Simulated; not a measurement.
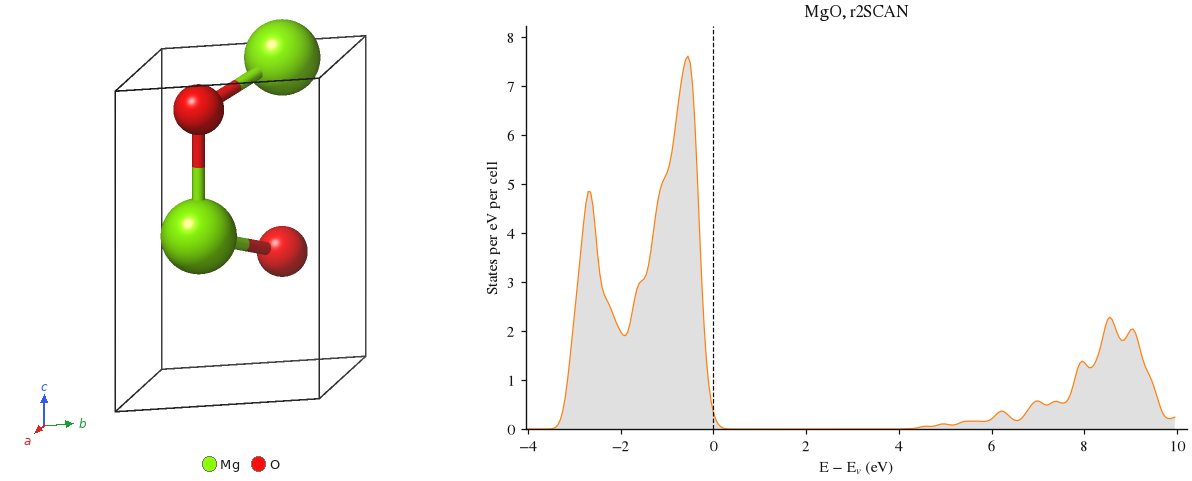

Density of states, beside the structure. Energies are counted from the top of the valence band. The curve is built from the levels of the k mesh with Gaussians 0.3 eV wide, which also blur the band edges.

System: MgO, space group P6_3mc, 4 atoms in the cell, wurtzite type; a = 3.29 Å, b = 3.29 Å, c = 5.03 Å, α = 90.00°, β = 90.00°, γ = 120.00°.

Level of theory: DFT, r2SCAN, plane waves, PAW, no spin polarisation, 12×12×6 k mesh.

Is there a gap at the Fermi level, and how wide?

There is a gap; over the k points computed it is 4.22 eV (direct among those points).

Where is the tallest peak of the filled states in the window?

Within the window shown, the tallest peak of the filled states lies 0.5 eV under the valence-band top, at about 7.6 states per eV and cell.

The r2SCAN single point behind this (4 atoms in its input) took 5.6 s on 4 threads of Arm Neoverse V1. The host was shared, and the program was a development build.
